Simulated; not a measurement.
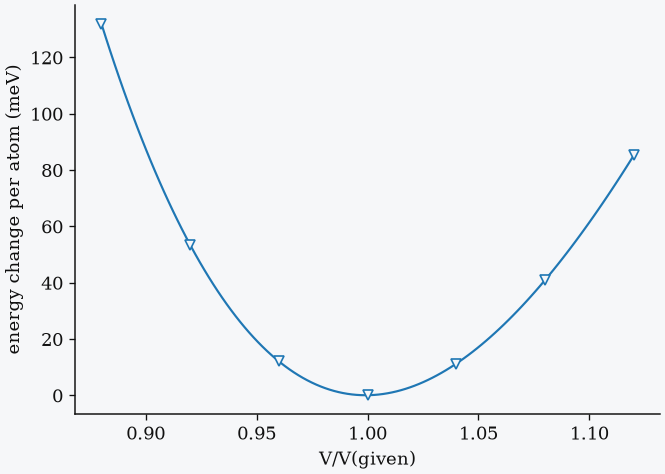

The figure shows the energy change per atom against V/V(given) for Ni, space group P6/mmm (No. 191).

The given structure:
```
Ni
1.0
     3.92776    0.00000    0.00000
    -1.96388    3.40154    0.00000
     0.00000    0.00000    2.37864
Ni
3
Direct
  0.00000 0.00000 0.00000
  0.33333 0.66667 0.50000
  0.66667 0.33333 0.50000
```

Calculation: plane-wave DFT, scalar-relativistic PAW made under PBE with cores redone for the functional, no dispersion; the given relaxed cell is scaled uniformly, energy at zero smearing counts from the unscaled cell, pressure at the given Fermi-Dirac smearing is positive in compression. Level: PBEsol, spin-polarised. The state reached is ferromagnetic.

```tsv
setting	value
wave cutoff	420 eV
smearing width	0.05 eV
k mesh	10×10×15
```

V(given) is 10.59 Å³/atom.

This calculation gives: equilibrium volume 10.58 Å³/atom and bulk modulus 220 GPa.

Now the level changes from PBEsol to LDA, each curve being scaled from that level's own relaxed cell. The second calculation uses k mesh 11×11×15. How do these quantities change?

The equilibrium volume falls from 10.58 to 10.22 Å³/atom (−3.4 %) and the bulk modulus rises from 220 to 242 GPa (+10 %).

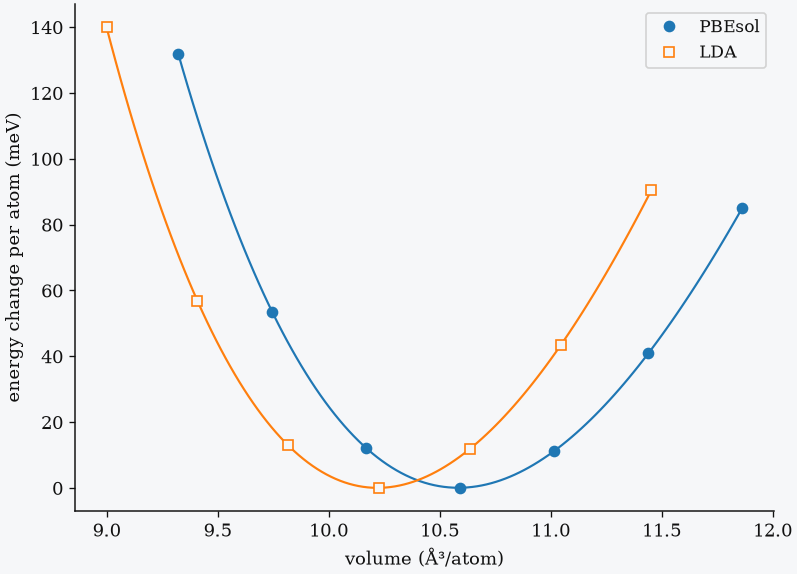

The two results together.

For both, limits of the calculation: search for a lower magnetic state is off.

V0 and the bulk modulus come from third-order Birch–Murnaghan fits.

Run times: 14 timed runs behind this (inputs of 3 atoms) took 7.3 to 26 s of wall time each (median 11 s), on 2 threads (processor not recorded). The program was a development build.
